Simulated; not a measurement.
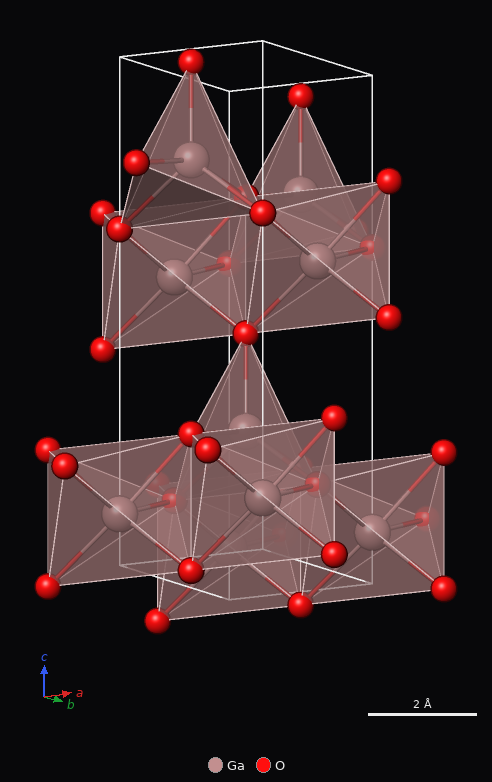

**Figure 1.** The structure (polyhedral view of the cell 2 times as large as that of the calculation, set on its symmetry axes, seen at an oblique angle; polyhedra are completed across the faces of the cell).

# Single-point calculation of Ga2O3

- system: Ga2O3 (Amm2, 5 atoms in the cell)
- method: DFT PBE, scalar-relativistic, plane waves, PAW, no spin polarisation

The structure was made by a generator, so it may or may not be a known phase.

The program's output:
```
Warning: checkpoint.read: basis.xc_grid differs: saved 2, current 1 (points along each axis for each point of the dense box; where the key is left out runs that use forces, runs that use the stress, dielectric runs by a finite field, finite-displacement phonons, runs of phonons.displacement_patterns under a GGA or a meta-GGA, phonons by method: dfpt, dielectric runs by the response, runs on support functions, runs on PAW files under a meta-GGA or a hybrid on one, runs at kind: all_electron or under a hybrid on a GGA, runs under a text's formulas of a gradient, and runs on PAW files that evaluate rPW86 or Becke's exchange or LYP's correlation can take a finer level, which can go by the root key accuracy; a number is taken as typed: the saved number, typed, holds this deck to the state's level, where the deck is accepted there); the SCF iterates at this deck's level from the saved density; a trajectory continued from that state goes on on another energy surface; basis.xc_grid: 2, typed and accepted, keeps it on the saved one
Engine: dft, x86_64-unknown-linux-gnu
Pseudopotentials: kind: paw
Pseudopotential: Ga, paw, valence charge 13, recommended cutoff 420 eV (normal), Ga.paw
Pseudopotential: O, paw, valence charge 6, recommended cutoff 420 eV (normal), O.paw
Functional definition: PBE
  parameter kappa = 0.804
  parameter beta = 0.06672455060314922
  exchange = pbe_x(kappa = kappa, mu = beta*pi^2/3)
  correlation = pbe_c(beta = beta)
Crystal: 5 atoms, lattice volume = 58.972 Å³
Basis set: ecut = 420 eV, 1157 PW (Γ)
Bands: 27, of which v1, the nominal top of the filled ones, is band 22 counted from 1 (21 counted from 0)
Symmetry: 4 space group operations
Space group: Amm2 (ITA 38), of the structure as read, at distance tolerance 3.9e-5 Å
k-points: 126 of 640 (time reversal used)
Non-local potential: Ga, projectors of the file, l = 0: 2, l = 1: 2, l = 2: 3, l = 3: 1
Non-local potential: O, projectors of the file, l = 0: 2, l = 1: 2, l = 2: 1
PAW form: soft (Blöchl's): semilocal exchange-correlation on the pseudo side does not see the compensation charge
PAW one-centre angular grid: Ga, 590 points (default); XC on 64 Gauss nodes
PAW one-centre angular grid: O, 110 points (default); XC on 64 Gauss nodes
Initial density: read from a saved state, or passed on in memory by an earlier SCF of this step, an earlier step, the calling program or the single point that the run made first
Initial wavefunctions: pseudopotential atomic-orbital guess
Functional: x = pbe(κ = 0.804, μ = 0.2195149727645171), c = pbe(β = 0.06672455060314922)
iter 1 solved again at ethr=4.20e-8 eV; its pass at ethr=3.10e-3 eV (dr2=1.85e-5 eV) is discarded
SCF iter   1: F=—  HF=-9269.742557 eV  |F-HF|=—  |Δ(HF+E_count)|=         —  Δρ=1.31e-5  dr2=9.03e-8  ethr=4.20e-8  ⟨swp⟩=3.8  Hψ=23970  notcnv=0
preconditioner: auto → none  [insulator: Δε(μ)=2.101 eV  Ē_g=17.279 eV  σ=0.020 eV  W_gap=1.00  n_scr=16 (ndim 8)  ℏωp=32.1 eV  f_vac=0.136  D(μ)=0.00/eV (n_scr^D=0)  ε∞_Penn≈4.4]
SCF iter   2: F=-9269.742557 eV  HF=-9269.742557 eV  |F-HF|=6.83e-8  |Δ(HF+E_count)|=   2.37e-8  Δρ=1.22e-5  dr2=7.99e-8  ethr=2.05e-10  ⟨swp⟩=4.9  Hψ=9988  notcnv=0
SCF 1 converged in 2 iterations: F = -9269.742557 eV  dr2 = 7.99e-8
  greatest PAW one-centre occupation: 0.998 electrons in one spin orbital (limit 2), on the Ga atom at site 0 (counted from 0), in its partial waves of l = 2
NSCF: frozen V_eff on 30 k-points
SCF converged after 2 iterations
Free energy (F): -9269.742557 eV
Harris-Foulkes:  -9269.742557 eV  (|F-HF|=6.83e-8)
Internal energy: -9269.742557 eV  (E = F + TS)
E sigma→0 (E₀):  -9269.742557 eV
Fermi energy:    7.550442 eV
--- Per-component energies (eV) ---
  E_band       = -118.612376
  E_kinetic    = 757.553408
  E_local      = -5225.608392  (includes V_loc(G=0)·N_el)
  E_nonlocal   = 1010.418762
  E_hartree    = 2347.944413
  E_xc         = -355.357427
  E_vxc        = -393.938492  (∫ρ·V_xc dr)
  E_paw        = -4471.610914  (= ΣΔE_a)
  E_vpaw       = -962.932420  (= ΣTr[D̂ρ^β])
  E_aug_tail   = 0.007060  (compensation charges beyond the density's cutoff)
  E_ewald      = -3333.089467
  E_smearing   = -0.000000  (= −TS)
  E_closure    = -0.000000  (closes the sum)
  Σ components = -9269.742557   (vs F -9269.742557, Δ=0.00e0)
--- Band table (eV; the first three rows and the last of 126) ---
  k-point 0: bands = ["-12.2403", "-10.7111", "-10.0344", "-6.4588", "-6.4390", "-6.3151", "-6.2171", "-6.2037", "-6.1884", "-6.1046", "-6.0583", "-5.7869", "-5.2815", "0.3574", "1.4590", "3.3983", "4.4301", "4.5257", "5.4440", "5.8692", "6.1339", "6.2975", "8.6009", "12.6625", "15.2009", "16.4161", "17.3397"]
  k-point 1: bands = ["-12.1655", "-10.7302", "-10.0470", "-6.4575", "-6.4370", "-6.3163", "-6.2329", "-6.2172", "-6.1652", "-6.1044", "-6.0597", "-5.8244", "-5.3769", "0.1577", "1.9398", "3.4833", "3.7005", "5.0554", "5.4007", "5.6477", "6.0298", "6.2514", "9.1418", "12.8245", "15.0230", "16.3442", "16.8731"]
  k-point 2: bands = ["-11.9570", "-10.7974", "-10.0858", "-6.4489", "-6.4315", "-6.3209", "-6.2687", "-6.2206", "-6.1449", "-6.1004", "-6.0624", "-5.9196", "-5.6038", "0.0422", "2.5466", "3.2308", "3.7221", "4.7406", "5.2580", "5.5608", "6.1234", "6.1425", "10.1594", "13.1981", "14.6983", "15.9681", "17.0935"]
  k-point 125: bands = ["-11.2995", "-10.5955", "-10.4490", "-6.3562", "-6.3208", "-6.2566", "-6.2520", "-6.1058", "-6.0747", "-6.0179", "-5.9553", "-5.6464", "-5.4537", "1.1147", "1.4472", "2.6110", "3.2719", "3.3615", "3.5994", "4.8294", "4.8910", "6.0223", "12.7290", "13.1319", "14.0975", "17.5299", "17.6818"]
```

The run was set up as follows.

Input:
```yaml
crystal:
  lattice:
    - [3.093267163, 0.0, 0.0]
    - [0.0, 1.9850480365, 4.8020670103]
    - [0.0, -1.9850480365, 4.8020670103]
  atoms:
    - { symbol: Ga, position: [0.0, 0.1009853748, 0.1009853748] }
    - { symbol: Ga, position: [0.5, 0.781754652, 0.781754652] }
    - { symbol: O, position: [0.0, 0.6612411187, 0.6612411187] }
    - { symbol: O, position: [0.5, 0.9738802816, 0.9738802816] }
    - { symbol: O, position: [0.5, 0.2422296287, 0.2422296287] }
basis:
  ecutwfc: 420
kpoints:
  mp_grid: { grid: [10, 8, 8] }
hamiltonian:
  xc: pbe
scf:
  occupations: { method: gaussian, width: 0.02 }
output:
  forces: false
  stress: false
  eigenvalues: true
  eigenstates:
    kpoints:
      - [0.5, 0.0, 0.5]
      - [0.509846175, 0.0, 0.5]
      - [0.490153825, 0.0, 0.5]
      - [0.5, 0.006318604, 0.493681396]
      - [0.5, -0.006318604, 0.506318604]
      - [0.5, 0.015285454, 0.515285454]
      - [0.5, -0.015285454, 0.484714546]
      - [0.506962297, 0.004467928, 0.495532072]
      - [0.493037703, -0.004467928, 0.504467928]
      - [0.506962297, 0.010808448, 0.510808448]
      - [0.493037703, -0.010808448, 0.489191552]
      - [0.5, 0.015276376, 0.50634052]
      - [0.5, -0.015276376, 0.49365948]
      - [0.505684692, 0.012473109, 0.505177013]
      - [0.494315308, -0.012473109, 0.494822987]
      - [0.0, 0.0, 0.0]
      - [0.009846175, 0.0, 0.0]
      - [-0.009846175, 0.0, 0.0]
      - [0.0, 0.006318604, -0.006318604]
      - [0.0, -0.006318604, 0.006318604]
      - [0.0, 0.015285454, 0.015285454]
      - [0.0, -0.015285454, -0.015285454]
      - [0.006962297, 0.004467928, -0.004467928]
      - [-0.006962297, -0.004467928, 0.004467928]
      - [0.006962297, 0.010808448, 0.010808448]
      - [-0.006962297, -0.010808448, -0.010808448]
      - [0.0, 0.015276376, 0.00634052]
      - [0.0, -0.015276376, -0.00634052]
      - [0.005684692, 0.012473109, 0.005177013]
      - [-0.005684692, -0.012473109, -0.005177013]
    e_range: [-3.601114, 3.601114]
checkpoint:
  read: start.run
  write: ck
  compress: false
  write_wavefunctions: false
  write_every: 100000
```

Run as:
```bash
dft run input.yaml --threads 1 --pin off --max-ram 2560MiB --backend cpu --events-out ev --progress --plain --runs-dir out
```

Summary:

```csv
quantity,value
outcome,converged
space group (tolerance 0.01 Å),Amm2 (38)
electrons treated,44
free energy,−9269.7426 eV
Fermi energy,7.550 eV
gap on the k-point mesh,2.10 eV
hardware,"1 thread of Intel Xeon (Granite Rapids), 128 GiB of memory available, shared host"
wall time,9.2 s
peak memory,0.47 GiB
```
